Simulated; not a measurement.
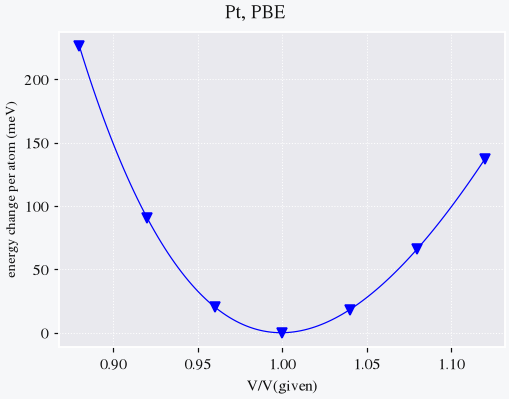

The plot gives the computed energy change per atom against V/V(given) for Pt, space group P6_3/mmc (No. 194).

Starting cell:
```xyz
4
Lattice="2.7833 0.0000 0.0000 -1.3916 2.4104 0.0000 0.0000 0.0000 9.3569" Properties=species:S:1:pos:R:3 pbc="T T T"
Pt    2.7833    0.0000    0.0000
Pt    2.7833    0.0000    4.6784
Pt    0.0000    1.6069    2.3392
Pt    1.3916    0.8035    7.0177
```

Computed with an electronic-structure code: plane-wave DFT, scalar-relativistic PAW made under PBE with cores redone for the functional, no dispersion; the given relaxed cell is scaled uniformly, energy at zero smearing counts from the unscaled cell, pressure at the given Fermi-Dirac smearing is positive in compression. Level: PBE, spin-polarised. The state reached is without moments.

```json
{"setting": "wave cutoff", "value": "420 eV"}
{"setting": "smearing width", "value": "0.05 eV"}
{"setting": "k mesh", "value": "17×17×5"}
```

V(given) is 15.69 Å³/atom.

From this curve and the settings, what does the calculation give for the pressure at the same points?

The pressure falls from 44.36 GPa at V/V(given) 0.88 to −20.38 GPa at 1.12, and changes sign near 1.00.

```
V/V(given)  pressure (GPa)
      0.88           44.36
      0.92           25.67
      0.96           11.18
      1.00           -0.03
      1.04           -8.67
      1.08          -15.32
      1.12          -20.38
```

Timing: 7 timed runs behind this (PBE equation of state; inputs of 4 atoms) took 10 to 15 s of wall time each (median 13 s), on 2 threads of Intel Xeon 6975P-C (Granite Rapids). Launch command: `dft run input.yaml --threads 2 --pin off --max-ram 6144MiB --backend cpu --events-out ev --progress --plain --runs-dir out`. The hosts were shared, and the program was a development build.
